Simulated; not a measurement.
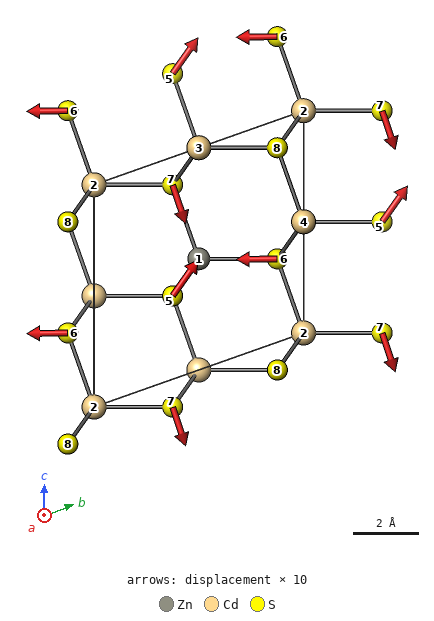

This is a relaxation of crystalline ZnCd$_{3}$S$_{4}$ (a generated structure, set up in Amm2) (coarse preliminary run). The starting structure is drawn; red arrows show the displacements (the part carried along by the change of the cell is left out), 10 times their true length.

Style: ball-and-stick. Shown: the cell of the calculation, along the a axis.

Level of theory: DFT PBE, scalar-relativistic, plane waves, PAW.

Input file:
```yaml
crystal:
  lattice:
    - [4.00050716, 0.0, 0.0]
    - [0.0, 4.00050716, 5.65757148]
    - [0.0, -4.00050716, 5.65757148]
  atoms:
    - { symbol: Zn, position: [0.0, 0.5, 0.5] }
    - { symbol: Cd, position: [0.0, 0.0, 0.0] }
    - { symbol: Cd, position: [0.5, 0.5, 0.0] }
    - { symbol: Cd, position: [0.5, 0.0, 0.5] }
    - { symbol: S, position: [0.5, 0.375, 0.375] }
    - { symbol: S, position: [0.0, 0.875, 0.375] }
    - { symbol: S, position: [0.0, 0.375, 0.875] }
    - { symbol: S, position: [0.5, 0.875, 0.875] }
basis:
  ecutwfc: 420
kpoints:
  mp_grid: { grid: [4, 4, 4] }
hamiltonian:
  xc: pbe
scf:
  occupations: { method: gaussian, width: 0.1 }
  lower_state_search: "off"
output:
  forces: true
  stress: true
  eigenvalues: true
relax:
  adjacent_minimum: "off"
  f_tol: 0.04
  max_steps: 70
  cell: { stress_tol: 0.4 }
```

Run as
```bash
dft run input.yaml --threads 1 --pin off --max-ram 2560MiB --backend cpu --events-out ev --progress --plain --runs-dir out
```

### What happened in the run?

The atom that moves furthest relative to the cell is S5 (0.14 Å along [0 1 1]). By element the largest moves are S 0.14 Å, Cd 0.02 Å. Zn stays in place. The volume changes by +8.2 %, with a 4.001 → 4.103 Å (+2.6 %), b = c 6.929 → 7.116 Å (+2.7 %). Some distances before and after: Cd3–S5 2.450 → 2.585 Å, Cd3–S7 2.450 → 2.561 Å, Cd2–S6 2.450 → 2.551 Å, Cd2–S8 2.450 → 2.525 Å. Among the angles between lasting bonds that change: S6–Cd2–S7 109.5° → 115.7°, Cd3–S5–Cd4 109.5° → 103.9°, S5–Zn1–S5 109.5° → 114.8°. The space group stays Amm2 (No. 38). After 3 accepted moves (4 points after the start) the energy has fallen by 64.8 meV per atom. The largest force component goes from 1.5 to 0.014 eV/Å. The pressure goes from 6.12 to −0.02 GPa. The SCF was repeated once at an unchanged geometry on a basis and grid sized afresh for the cell, which shifted the energy by 0.4 meV per atom at most. The run took 76 s on 1 thread of Intel(R) Xeon(R) Platinum 8488C (Sapphire Rapids) (shared host), peak memory 0.54 GiB.
